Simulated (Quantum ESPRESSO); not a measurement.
Run report: MgSe, band-structure run (part 1 of 2)

- system: MgSe (P-6m2, 2 atoms in the cell)
- method: Kohn-Sham DFT of a periodic cell, PBE, JTH 2.0 PBE, no spin polarisation (Quantum ESPRESSO 7.5)

The structure was made by a generator; it need not be a known phase.

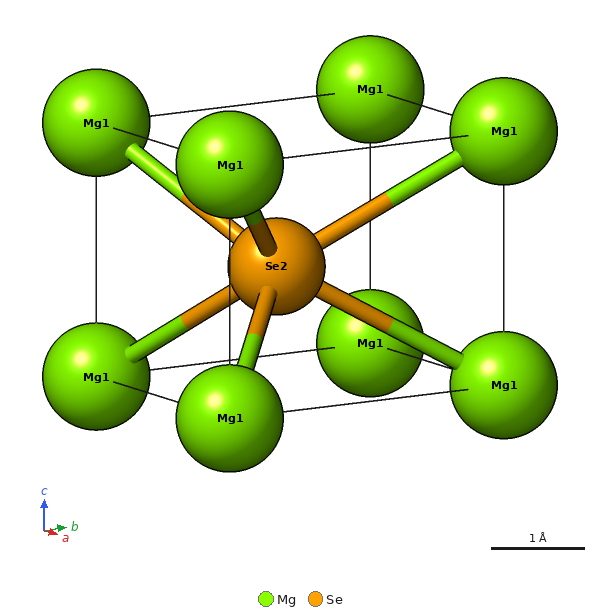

Figure 1. The input geometry (ball-and-stick view of the cell of the calculation, seen slightly off an axis; atoms are numbered from 1 in the order of the input).

### Summary

| quantity | value |
| --- | --- |
| outcome | converged |
| space group (tolerance 0.01 Å) | P-6m2 (187) |
| electrons treated | 16 |
| free energy | −4500.5183 eV |
| Fermi energy of the self-consistent step | 7.053 eV |
| gap on the k-point mesh | none (metallic) |
| pressure | 2.59 GPa |
| largest force (length of the vector) | under 0.001 eV/Å |
| hardware | 1 thread of Arm Neoverse V2, 24 GiB of memory available, shared host |
| wall time | 20 s |
| peak memory | 0.09 GiB |

### Remarks

Notes on the run: negative rho.

### Input
```
&CONTROL
  calculation = 'scf'
  prefix = 'pwscf'
  outdir = './tmp'
  pseudo_dir = './pseudo'
  tprnfor = .true.
  tstress = .true.
  disk_io = 'low'
/
&SYSTEM
  ibrav = 0
  nat = 2
  ntyp = 2
  ecutwfc = 36
  ecutrho = 216
  nbnd = 14
  occupations = 'smearing'
  smearing = 'fd'
  degauss = 0.00367493
/
&ELECTRONS
  conv_thr = 4d-10
  electron_maxstep = 120
  mixing_beta = 0.5
/
ATOMIC_SPECIES
Mg    24.3050 Mg.GGA_PBE-JTH.UPF
Se    78.9710 Se.GGA_PBE-JTH.UPF
CELL_PARAMETERS angstrom
   4.4902595100    0.0000000000    0.0000000000
  -2.2451297500    3.8886788000    0.0000000000
   0.0000000000    0.0000000000    2.7588116000
ATOMIC_POSITIONS angstrom
Mg     0.0000000000    0.0000000000    0.0000000000
Se     2.2451297791    1.2962262537    1.3794058000
K_POINTS automatic
7 7 10 0 0 0
```

### File pp_density.in
```
&INPUTPP
  prefix = 'pwscf'
  outdir = './tmp'
  filplot = 'density.dat'
  plot_num = 0
/
&PLOT
  nfile = 1
  filepp(1) = 'density.dat'
  iflag = 3
  output_format = 6
  fileout = 'density.cube'
/
```

### File pp_potential.in
```
&INPUTPP
  prefix = 'pwscf'
  outdir = './tmp'
  filplot = 'potential.dat'
  plot_num = 11
/
&PLOT
  nfile = 1
  filepp(1) = 'potential.dat'
  iflag = 3
  output_format = 6
  fileout = 'potential.cube'
/
```

### File bands.in
```
&CONTROL
  calculation = 'bands'
  prefix = 'pwscf'
  outdir = './tmp'
  pseudo_dir = './pseudo'
  disk_io = 'low'
  verbosity = 'high'
/
&SYSTEM
  ibrav = 0
  nat = 2
  ntyp = 2
  ecutwfc = 36
  ecutrho = 216
  nbnd = 14
  occupations = 'smearing'
  smearing = 'fd'
  degauss = 0.00367493
/
&ELECTRONS
  conv_thr = 1d-08
  electron_maxstep = 120
  mixing_beta = 0.5
  diago_full_acc = .true.
/
ATOMIC_SPECIES
Mg    24.3050 Mg.GGA_PBE-JTH.UPF
Se    78.9710 Se.GGA_PBE-JTH.UPF
CELL_PARAMETERS angstrom
   4.4902595100    0.0000000000    0.0000000000
  -2.2451297500    3.8886788000    0.0000000000
   0.0000000000    0.0000000000    2.7588116000
ATOMIC_POSITIONS angstrom
Mg     0.0000000000    0.0000000000    0.0000000000
Se     2.2451297791    1.2962262537    1.3794058000
K_POINTS crystal
60
 0.0000000000  0.0000000000  0.0000000000 1
 0.1000000000  0.0000000000  0.0000000000 1
 0.2000000000  0.0000000000  0.0000000000 1
 0.3000000000  0.0000000000  0.0000000000 1
 0.4000000000  0.0000000000  0.0000000000 1
 0.5000000000  0.0000000000  0.0000000000 1
 0.4444444444  0.1111111111  0.0000000000 1
 0.3888888889  0.2222222222  0.0000000000 1
 0.3333333333  0.3333333333  0.0000000000 1
 0.2777777778  0.2777777778  0.0000000000 1
 0.2222222222  0.2222222222  0.0000000000 1
 0.1666666667  0.1666666667  0.0000000000 1
 0.1111111111  0.1111111111  0.0000000000 1
 0.0555555556  0.0555555556  0.0000000000 1
 0.0000000000  0.0000000000  0.0000000000 1
 0.0000000000  0.0000000000  0.0625000000 1
 0.0000000000  0.0000000000  0.1250000000 1
 0.0000000000  0.0000000000  0.1875000000 1
 0.0000000000  0.0000000000  0.2500000000 1
 0.0000000000  0.0000000000  0.3125000000 1
 0.0000000000  0.0000000000  0.3750000000 1
 0.0000000000  0.0000000000  0.4375000000 1
 0.0000000000  0.0000000000  0.5000000000 1
 0.0833333333  0.0000000000  0.5000000000 1
 0.1666666667  0.0000000000  0.5000000000 1
 0.2500000000  0.0000000000  0.5000000000 1
 0.3333333333  0.0000000000  0.5000000000 1
 0.4166666667  0.0000000000  0.5000000000 1
 0.5000000000  0.0000000000  0.5000000000 1
 0.4444444444  0.1111111111  0.5000000000 1
 0.3888888889  0.2222222222  0.5000000000 1
 0.3333333333  0.3333333333  0.5000000000 1
 0.2857142857  0.2857142857  0.5000000000 1
 0.2380952381  0.2380952381  0.5000000000 1
 0.1904761905  0.1904761905  0.5000000000 1
 0.1428571429  0.1428571429  0.5000000000 1
 0.0952380952  0.0952380952  0.5000000000 1
 0.0476190476  0.0476190476  0.5000000000 1
 0.0000000000  0.0000000000  0.5000000000 1
 0.5000000000  0.0000000000  0.5000000000 1
 0.5000000000  0.0000000000  0.4500000000 1
 0.5000000000  0.0000000000  0.4000000000 1
 0.5000000000  0.0000000000  0.3500000000 1
 0.5000000000  0.0000000000  0.3000000000 1
 0.5000000000  0.0000000000  0.2500000000 1
 0.5000000000  0.0000000000  0.2000000000 1
 0.5000000000  0.0000000000  0.1500000000 1
 0.5000000000  0.0000000000  0.1000000000 1
 0.5000000000  0.0000000000  0.0500000000 1
 0.5000000000  0.0000000000  0.0000000000 1
 0.3333333333  0.3333333333  0.0000000000 1
 0.3333333333  0.3333333333  0.0555555556 1
 0.3333333333  0.3333333333  0.1111111111 1
 0.3333333333  0.3333333333  0.1666666667 1
 0.3333333333  0.3333333333  0.2222222222 1
 0.3333333333  0.3333333333  0.2777777778 1
 0.3333333333  0.3333333333  0.3333333333 1
 0.3333333333  0.3333333333  0.3888888889 1
 0.3333333333  0.3333333333  0.4444444444 1
 0.3333333333  0.3333333333  0.5000000000 1
```

Launch command:
```bash
OMP_NUM_THREADS=1 pw.x -in pw.in > pw.out
OMP_NUM_THREADS=1 pp.x -in pp_density.in > pp_density.out
OMP_NUM_THREADS=1 pp.x -in pp_potential.in > pp_potential.out
OMP_NUM_THREADS=1 pw.x -in bands.in > bands.out
```

### Log
```
This program is part of the open-source Quantum ESPRESSO suite
     for quantum simulation of materials; please cite
         "P. Giannozzi et al., J. Phys.:Condens. Matter 21 395502 (2009);
         "P. Giannozzi et al., J. Phys.:Condens. Matter 29 465901 (2017);
         "P. Giannozzi et al., J. Chem. Phys. 152 154105 (2020);
          URL
     in publications or presentations arising from this work. More details at

     file Mg.GGA_PBE-JTH.UPF: wavefunction(s)  3P renormalized
     file Se.GGA_PBE-JTH.UPF: wavefunction(s)  0S 4P 0P renormalized
     Message from routine setup:
     using ibrav=0 with symmetry is DISCOURAGED, use correct ibrav instead

     G-vector sticks info
     --------------------
     sticks:   dense  smooth     PW     G-vecs:    dense   smooth      PW
     Sum        1069     721    223                17437     9439    1673

     Using Slab Decomposition

     bravais-lattice index     =            0
     lattice parameter (alat)  =       8.4854  a.u.
     unit-cell volume          =     325.0814 (a.u.)^3
     number of atoms/cell      =            2
     number of atomic types    =            2
     number of electrons       =        16.00
     number of Kohn-Sham states=           14
     kinetic-energy cutoff     =      36.0000  Ry
     charge density cutoff     =     216.0000  Ry
     scf convergence threshold =      4.0E-10
     mixing beta               =       0.5000
     number of iterations used =            8  plain     mixing
     Exchange-correlation= SLA PW PBX PBC
                           (   1   4   3   4   0   0   0)

     celldm(1)=   8.485361  celldm(2)=   0.000000  celldm(3)=   0.000000
     celldm(4)=   0.000000  celldm(5)=   0.000000  celldm(6)=   0.000000

     crystal axes: (cart. coord. in units of alat)
               a(1) = (   1.000000   0.000000   0.000000 )
               a(2) = (  -0.500000   0.866025   0.000000 )
               a(3) = (   0.000000   0.000000   0.614399 )

     reciprocal axes: (cart. coord. in units 2 pi/alat)
               b(1) = (  1.000000  0.577350 -0.000000 )
               b(2) = (  0.000000  1.154701  0.000000 )
               b(3) = (  0.000000 -0.000000  1.627606 )

     PseudoPot. # 1 for Mg read from file:
     Mg.GGA_PBE-JTH.UPF
     Pseudo is Projector augmented-wave + core cor, Zval = 10.0
     Generated using ATOMPAW code
     Shape of augmentation charge: SINC**2
     Using radial grid of  976 points,  4 beta functions with:
                l(1) =   0
                l(2) =   0
                l(3) =   1
                l(4) =   1
     Q(r) pseudized with 0 coefficients

     PseudoPot. # 2 for Se read from file:
     Se.GGA_PBE-JTH.UPF
     Pseudo is Projector augmented-wave + core cor, Zval =  6.0
     Generated using ATOMPAW code
     Shape of augmentation charge: BESSEL
     Using radial grid of 1059 points,  4 beta functions with:
                l(1) =   0
                l(2) =   0
                l(3) =   1
                l(4) =   1
     Q(r) pseudized with 0 coefficients

     atomic species   valence    mass     pseudopotential
     Mg               10.00    24.30500     Mg( 1.00)
     Se                6.00    78.97100     Se( 1.00)

     12 Sym. Ops. (no inversion) found

   Cartesian axes

     site n.     atom                  positions (alat units)
         1        Mg     tau(   1) = (   0.0000000   0.0000000   0.0000000  )
         2        Se     tau(   2) = (   0.5000000   0.2886751   0.3071996  )

     number of k points=    48  Fermi-Dirac smearing, width (Ry)=  0.0037
                       cart. coord. in units 2pi/alat
        k(    1) = (   0.0000000   0.0000000   0.0000000), wk =   0.0040816
        k(    2) = (   0.0000000   0.0000000   0.1627606), wk =   0.0081633
        k(    3) = (   0.0000000   0.0000000   0.3255213), wk =   0.0081633
        k(    4) = (   0.0000000   0.0000000   0.4882819), wk =   0.0081633
        k(    5) = (   0.0000000   0.0000000   0.6510426), wk =   0.0081633
        k(    6) = (   0.0000000   0.0000000  -0.8138032), wk =   0.0040816
        k(    7) = (   0.0000000   0.1649572   0.0000000), wk =   0.0244898
        k(    8) = (   0.0000000   0.1649572   0.1627606), wk =   0.0489796
        k(    9) = (   0.0000000   0.1649572   0.3255213), wk =   0.0489796
        k(   10) = (   0.0000000   0.1649572   0.4882819), wk =   0.0489796
        k(   11) = (   0.0000000   0.1649572   0.6510426), wk =   0.0489796
        k(   12) = (   0.0000000   0.1649572  -0.8138032), wk =   0.0244898
        k(   13) = (   0.0000000   0.3299144   0.0000000), wk =   0.0244898
        k(   14) = (   0.0000000   0.3299144   0.1627606), wk =   0.0489796
        k(   15) = (   0.0000000   0.3299144   0.3255213), wk =   0.0489796
        k(   16) = (   0.0000000   0.3299144   0.4882819), wk =   0.0489796
        k(   17) = (   0.0000000   0.3299144   0.6510426), wk =   0.0489796
        k(   18) = (   0.0000000   0.3299144  -0.8138032), wk =   0.0244898
        k(   19) = (   0.0000000   0.4948717   0.0000000), wk =   0.0244898
        k(   20) = (   0.0000000   0.4948717   0.1627606), wk =   0.0489796
        k(   21) = (   0.0000000   0.4948717   0.3255213), wk =   0.0489796
        k(   22) = (   0.0000000   0.4948717   0.4882819), wk =   0.0489796
        k(   23) = (   0.0000000   0.4948717   0.6510426), wk =   0.0489796
        k(   24) = (   0.0000000   0.4948717  -0.8138032), wk =   0.0244898
        k(   25) = (   0.1428571   0.2474358   0.0000000), wk =   0.0244898
        k(   26) = (   0.1428571   0.2474358   0.1627606), wk =   0.0489796
        k(   27) = (   0.1428571   0.2474358   0.3255213), wk =   0.0489796
        k(   28) = (   0.1428571   0.2474358   0.4882819), wk =   0.0489796
        k(   29) = (   0.1428571   0.2474358   0.6510426), wk =   0.0489796
        k(   30) = (   0.1428571   0.2474358  -0.8138032), wk =   0.0244898
        k(   31) = (   0.1428571   0.4123930   0.0000000), wk =   0.0489796
        k(   32) = (   0.1428571   0.4123930   0.1627606), wk =   0.0979592
        k(   33) = (   0.1428571   0.4123930   0.3255213), wk =   0.0979592
        k(   34) = (   0.1428571   0.4123930   0.4882819), wk =   0.0979592
        k(   35) = (   0.1428571   0.4123930   0.6510426), wk =   0.0979592
        k(   36) = (   0.1428571   0.4123930  -0.8138032), wk =   0.0489796
        k(   37) = (   0.1428571   0.5773503   0.0000000), wk =   0.0244898
        k(   38) = (   0.1428571   0.5773503   0.1627606), wk =   0.0489796
        k(   39) = (   0.1428571   0.5773503   0.3255213), wk =   0.0489796
        k(   40) = (   0.1428571   0.5773503   0.4882819), wk =   0.0489796
        k(   41) = (   0.1428571   0.5773503   0.6510426), wk =   0.0489796
        k(   42) = (   0.1428571   0.5773503  -0.8138032), wk =   0.0244898
        k(   43) = (   0.2857143   0.4948717   0.0000000), wk =   0.0244898
        k(   44) = (   0.2857143   0.4948717   0.1627606), wk =   0.0489796
        k(   45) = (   0.2857143   0.4948717   0.3255213), wk =   0.0489796
        k(   46) = (   0.2857143   0.4948717   0.4882819), wk =   0.0489796
        k(   47) = (   0.2857143   0.4948717   0.6510426), wk =   0.0489796
        k(   48) = (   0.2857143   0.4948717  -0.8138032), wk =   0.0244898

     Dense  grid:    17437 G-vectors     FFT dimensions: (  40,  40,  25)

     Smooth grid:     9439 G-vectors     FFT dimensions: (  36,  36,  20)

     Check: negative core charge=   -0.000008

     Initial potential from superposition of free atoms

     starting charge      15.9990, renormalised to      16.0000

     negative rho (up, down):  2.735E-04 0.000E+00
     Starting wfcs are   16 randomized atomic wfcs

     Self-consistent Calculation

     iteration #  1     ecut=    36.00 Ry     beta= 0.50
     Davidson diagonalization with overlap
     ethr =  1.00E-02,  avg # of iterations =  5.8

     Threshold (ethr) on eigenvalues was too large:
     Diagonalizing with lowered threshold

     Davidson diagonalization with overlap
     ethr =  2.55E-04,  avg # of iterations =  2.3

     negative rho (up, down):  3.743E-04 0.000E+00

     total energy              =    -330.77441668 Ry
     estimated scf accuracy    <       0.04079441 Ry

     iteration #  2     ecut=    36.00 Ry     beta= 0.50
     Davidson diagonalization with overlap
     ethr =  2.55E-04,  avg # of iterations =  2.0

     negative rho (up, down):  3.553E-04 0.000E+00

     total energy              =    -330.78185858 Ry
     estimated scf accuracy    <       0.00380604 Ry

     iteration #  3     ecut=    36.00 Ry     beta= 0.50
     Davidson diagonalization with overlap
     ethr =  2.38E-05,  avg # of iterations =  2.9

     negative rho (up, down):  3.567E-04 0.000E+00

     total energy              =    -330.78196091 Ry
     estimated scf accuracy    <       0.00074897 Ry

     iteration #  4     ecut=    36.00 Ry     beta= 0.50
     Davidson diagonalization with overlap
     ethr =  4.68E-06,  avg # of iterations =  2.4

     negative rho (up, down):  3.539E-04 0.000E+00

     total energy              =    -330.78198767 Ry
     estimated scf accuracy    <       0.00000670 Ry

     iteration #  5     ecut=    36.00 Ry     beta= 0.50
     Davidson diagonalization with overlap
     ethr =  4.19E-08,  avg # of iterations =  3.2

     negative rho (up, down):  3.422E-04 0.000E+00

     total energy              =    -330.78199092 Ry
     estimated scf accuracy    <       0.00000063 Ry

     iteration #  6     ecut=    36.00 Ry     beta= 0.50
     Davidson diagonalization with overlap
     ethr =  3.92E-09,  avg # of iterations =  1.7

     negative rho (up, down):  3.378E-04 0.000E+00

     total energy              =    -330.78199102 Ry
     estimated scf accuracy    <       0.00000004 Ry

     iteration #  7     ecut=    36.00 Ry     beta= 0.50
     Davidson diagonalization with overlap
     ethr =  2.52E-10,  avg # of iterations =  2.0

     negative rho (up, down):  3.369E-04 0.000E+00

     total energy              =    -330.78199102 Ry
     estimated scf accuracy    <          1.6E-09 Ry

     iteration #  8     ecut=    36.00 Ry     beta= 0.50
     Davidson diagonalization with overlap
     ethr =  9.81E-12,  avg # of iterations =  2.6

     negative rho (up, down):  3.369E-04 0.000E+00

     End of self-consistent calculation

          k = 0.0000 0.0000 0.0000 (  1179 PWs)   bands (ev):

   -70.2086 -36.9632 -36.9632 -36.9176  -8.3175   2.7009   2.7009   4.4631
     9.2347   9.2347   9.2909  12.0803  15.6905  21.0416

          k = 0.0000 0.0000 0.1628 (  1180 PWs)   bands (ev):

   -70.2079 -36.9623 -36.9623 -36.9252  -8.1512   2.8574   2.8574   4.6396
     7.7580   9.4129   9.4129  12.2966  17.0564  19.3685

          k = 0.0000 0.0000 0.3255 (  1186 PWs)   bands (ev):
```
